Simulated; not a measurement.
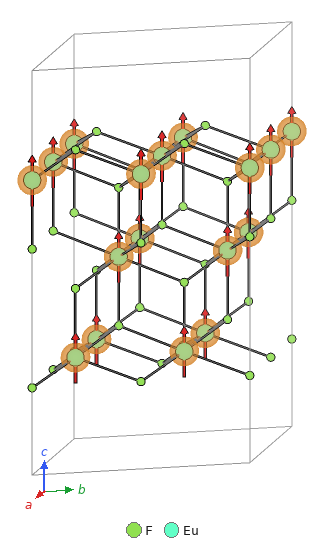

Figure. EuF₂ (slab). Isosurface of the size of the magnetisation density at 3 e/Å³ (orange), with the spin moments of the magnetic sites as arrows; seen slightly off an axis.

Built by placing these elements on a known structure type; Hubbard U of 6 eV on Eu f only.

The calculation used DFT PBE+U, spin-orbit coupling, plane waves, PAW.

The density is the valence pseudo-density of a PAW calculation; it isn't the true density close to the nuclei.

```xyz
9
Lattice="4.1765 0.0000 0.0000 -2.0882 3.6169 0.0000 0.0000 0.0000 23.5252" Properties=species:S:1:pos:R:3 pbc="T T T"
F     0.0000    0.0000    7.5492
Eu    2.0883    1.2056    8.3642
F     0.0000    2.4113    9.2294
F     2.0883    1.2056   10.8922
Eu    0.0000    2.4113   11.7626
F     0.0000    0.0000   12.6330
F     0.0000    2.4113   14.2958
Eu    0.0000    0.0000   15.1611
F     2.0883    1.2056   15.9760
```

> Describe the magnetic structure.

Spin moments: Eu 6.5 μB. All point the same way (ferromagnetic), along [0 0 1] of the cell.

Cost: the PBE+U single point with spin-orbit coupling behind this (9 atoms in its input) took 20 min (wall time) on 4 threads of Intel Xeon Platinum 8259CL (Skylake/Cascade Lake), with a peak memory of 9.4 GiB. The host was shared, and the program was a development build.
